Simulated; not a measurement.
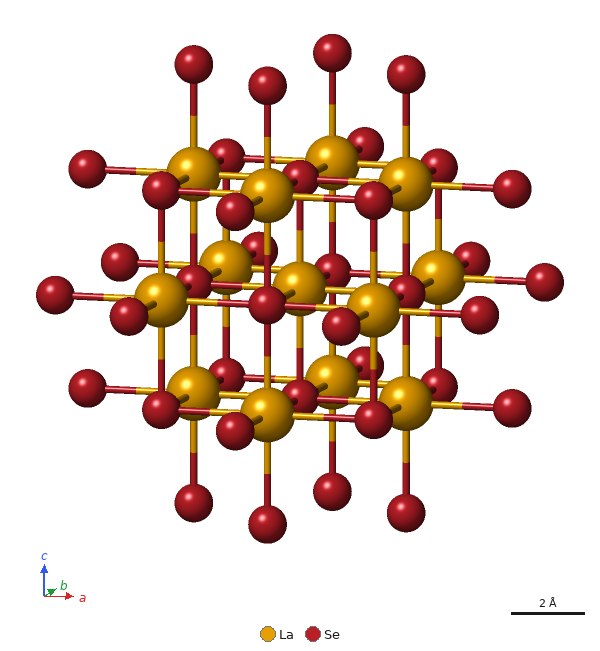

Reference structure: a crystal of LaSe (built on the rocksalt type). The picture is a ball-and-stick view of the conventional cell (4 times the calculation's cell), seen slightly off an axis. Lengths and directions refer to the drawn axes.

These are results of DFT PBE, scalar-relativistic, plane waves, PAW, not measurements. Settings: plane-wave cutoff 420 eV; k-point mesh 10 × 10 × 10; occupations gaussian; smearing width 0.05 eV; no spin polarisation.

The variant: All lengths are scaled by −1.4 % (volume −4.0 %), the atoms keeping their fractional coordinates. No relaxation follows.

What is the effect?

Near-neighbour distances before and after: La–Se 3.053 → 3.012 Å. The space group stays Fm-3m (No. 225). Energy change: +10.5 meV per atom. The pressure goes from 0.0 to 3.1 GPa. All forces vanish by symmetry.

Drawn alike, the variant:

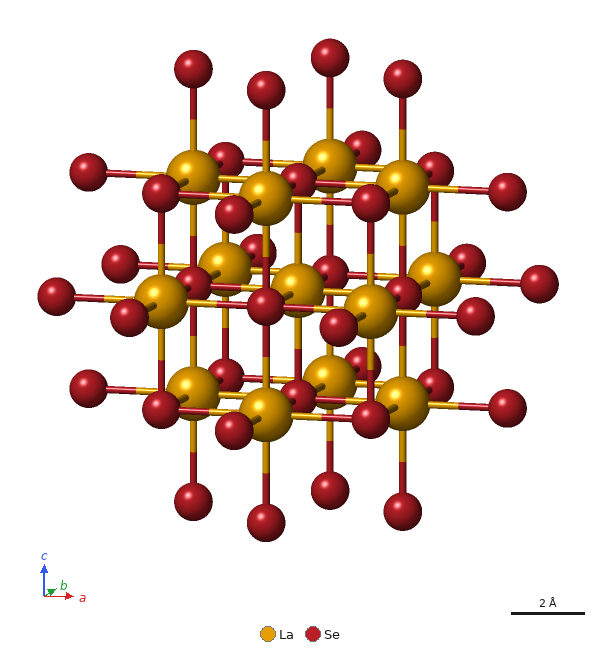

Of two timed runs behind this (PBE single point; inputs of 2 atoms), the shorter took 2.6 s of wall time and the longer 2.7 s, on 2 threads of Arm Neoverse N1. The hosts were shared with other jobs. The program was a development build.
